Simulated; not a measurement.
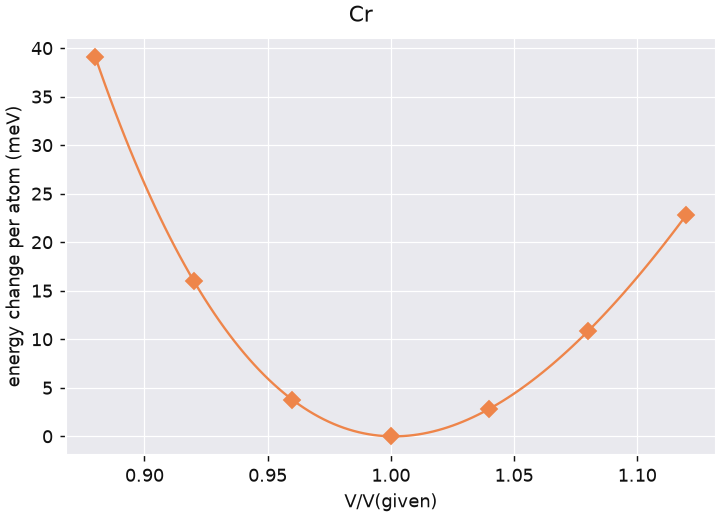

The picture above shows the energy change per atom against V/V(given) for Cr, space group Fd-3m (No. 227).

Structure:
```yaml
crystal:
  lattice:
    - [0.00000, 2.74327, 2.74327]
    - [2.74327, 0.00000, 2.74327]
    - [2.74327, 2.74327, 0.00000]
  atoms:
    - { symbol: Cr, position: [0.12500, 0.12500, 0.12500] }
    - { symbol: Cr, position: [0.87500, 0.87500, 0.87500] }
```

Computed with an electronic-structure code: plane-wave DFT, scalar-relativistic PAW made under PBE with cores redone for the functional, no dispersion; the given relaxed cell is scaled uniformly, energy at zero smearing counts from the unscaled cell, pressure at the given Fermi-Dirac smearing is positive in compression. Level: BLYP, spin-polarised. The state reached is antiferromagnetic.

| setting | value |
| --- | --- |
| wave cutoff | 420 eV |
| smearing width | 0.05 eV |
| k mesh | 11×11×11 |

V(given) is 20.64 Å³/atom.

From this curve and the settings, what does the calculation give for the pressure and largest site moment at the same points?

The pressure falls from 5.69 GPa at V/V(given) 0.88 to −2.66 GPa at 1.12, and changes sign near 1.00. The largest site moment rises from 2.23 μB at V/V(given) 0.88 to 2.95 μB at 1.12.

| V/V(given) | pressure (GPa) | largest site moment (μB) |
| --- | --- | --- |
| 0.88 | 5.69 | 2.23 |
| 0.92 | 3.33 | 2.38 |
| 0.96 | 1.49 | 2.51 |
| 1.00 | 0.05 | 2.63 |
| 1.04 | −1.08 | 2.75 |
| 1.08 | −1.96 | 2.85 |
| 1.12 | −2.66 | 2.95 |

Limits of the calculation: search for a lower magnetic state is off.

Time and hardware: 7 timed runs behind this (BLYP equation of state; inputs of 2 atoms) took 5.2 to 9.7 s of wall time each (median 6.9 s), on 2 threads (processor not recorded). The program was a development build.
